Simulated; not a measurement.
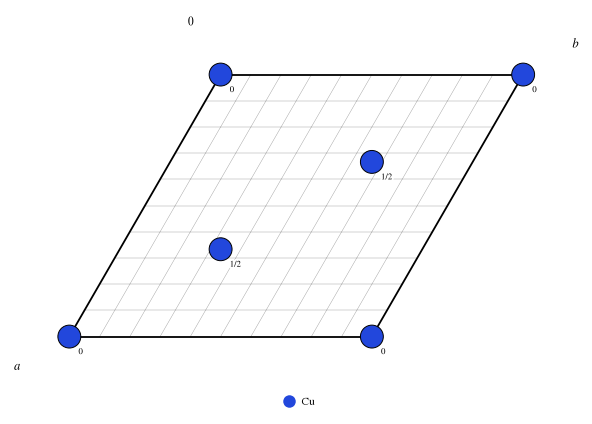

Plan of a unit cell projected along c (a down the page, b across); the numbers are heights as fractions of c, and atoms on the cell's edges are repeated. The grid marks tenths of a and b. Source: the geometry relaxed with DFT, revPBE, plane waves (420 eV) with PAW, scalar-relativistic; the starting structure was generated, so it need not be a known form of this composition. All values are computed from the atomic coordinates in the standard setting (tolerance 0.002 Å).

a = 4.162 Å, b = 4.162 Å, c = 2.500 Å, α = 90.00°, β = 90.00°, γ = 120.00°.

### What does the cell contain?

3 Cu: Cu, Z = 3.

### Which space group?

P6/mmm, No. 191, primitive hexagonal.

### Give the independent sites, coordinates to two places.

```csv
atom,site,symmetry,x,y,z
Cu,1a,6/mmm,0.00,0.00,0.00
Cu,2d,-6m2,0.33,0.67,0.50
```

The revPBE relaxation behind this (3 atoms in its input) needed 19 s of wall time on 2 threads (processor not recorded). The program was a development build.
